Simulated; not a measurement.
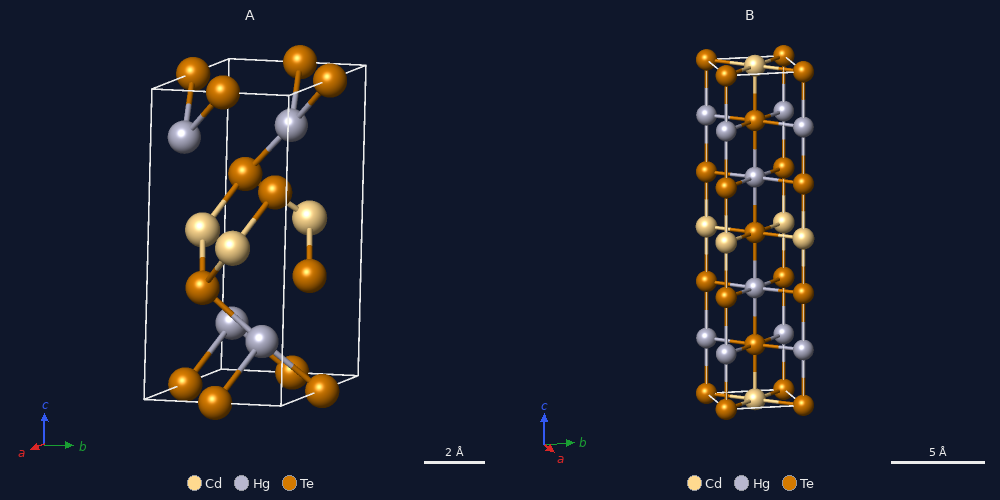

Two structures of CdHg2Te3, each relaxed to rest (conventional cells in solid outline, small ones repeated, not to one scale). Method: DFT PBE, scalar-relativistic, plane waves, PAW, without spin polarisation.

### Name structures A and B.

A: 12 atoms a cell on a base-centred monoclinic lattice, C2. B: 12 atoms a cell on a body-centred tetragonal lattice, I4/mmm.

### Compare their energies: which is lower?

A is lower, by 91 meV/atom at this level of theory (energies at zero smearing). Volumes: A 33.9, B 28.9 Å³/atom.

One or both may be structure types tried for this composition rather than known phases.

Timing: of two timed runs behind this (PBE cell relaxation), the shorter needed 5.2 min of wall time and the longer 5.7 min, on one thread of Intel Xeon 6975P-C (Granite Rapids). Shared hosts; development build.
